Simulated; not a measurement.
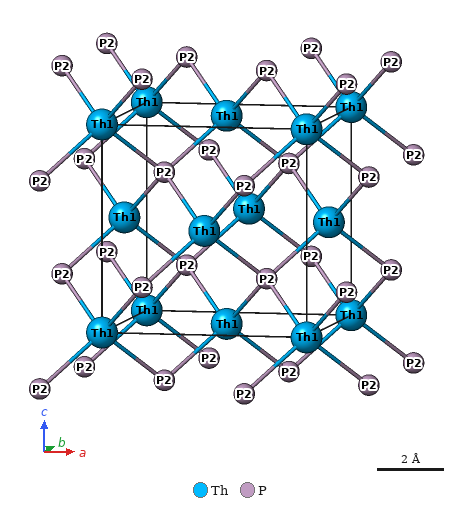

Reference structure: crystalline ThP (built on the zincblende type). A ball-and-stick model of the conventional cell (4 times the calculation's cell), seen slightly off an axis. Lengths and directions refer to the drawn axes.

These are results of DFT PBE, scalar-relativistic, plane waves, PAW, not measurements. Settings: plane-wave cutoff 420 eV; k-point mesh 10 × 10 × 10; occupations gaussian; smearing width 0.05 eV; no spin polarisation.

The variant: All lengths are scaled by +2.3 % (volume +7.0 %), the atoms keeping their fractional coordinates. No relaxation follows.

Predict the response.

Some distances before and after: P–Th 2.788 → 2.851 Å. The space group stays F-43m (No. 216). Energy change: +31.1 meV per atom. The pressure goes from 0.0 to −4.0 GPa. All forces vanish by symmetry.

Drawn alike, the variant:

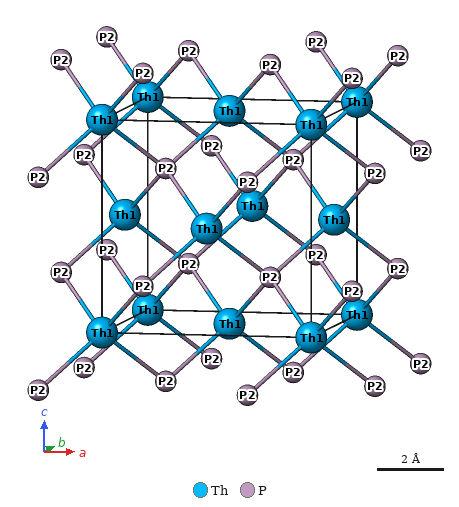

Wall times with 2 atoms in the input: PBE single point, 2.8 s on 2 threads of Arm Neoverse V1; PBE elastic-constant run, 2.1 min on 2 threads (processor not recorded). This isn't a like-for-like benchmark. Some hosts were shared, and the program was a development build.
